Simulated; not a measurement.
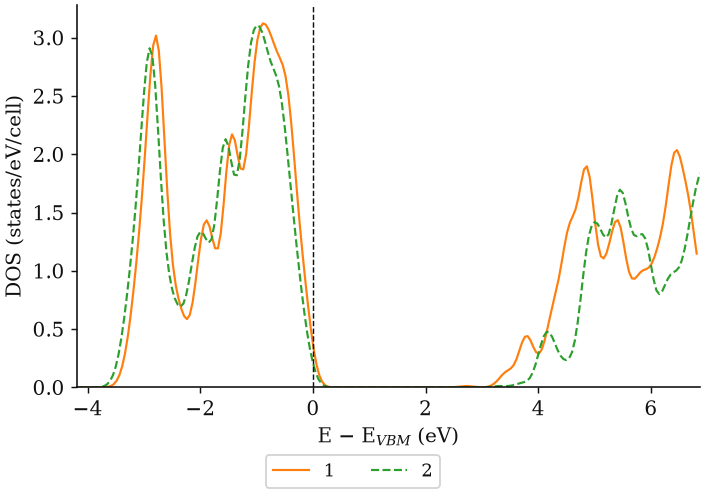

Total densities of states of MgSe, space group I-4m2, 2 atoms in the cell, zincblende type, uniaxial (z) strain −3.0%, by two methods on the same cell. The curves are built from the levels of the k mesh with Gaussians 0.3 eV wide, which also blur the band edges. Each is counted from its own valence-band top.

Q: Which curve is which? The methods: r2SCAN+SOC, PBE.

A: 1 is PBE; 2 is r2SCAN+SOC. PBE gives a gap of 2.72 eV and r2SCAN+SOC gives a gap of 3.32 eV.

Settings. PBE: DFT, PBE, plane waves, PAW, no spin polarisation, 8×8×8 k mesh, 420 eV cutoff. r2SCAN+SOC: DFT, r2SCAN with spin-orbit coupling, plane waves, PAW, 8×8×8 k mesh, 500 eV cutoff.

Of two timed runs behind this (inputs of 2 atoms), the shorter took 1.9 s of wall time and the longer 15 s, on 2 threads of AMD EPYC 7R13 (Zen 3), plus one NVIDIA H100 GPU for one of the runs. The hosts were shared, and the program was a development build.
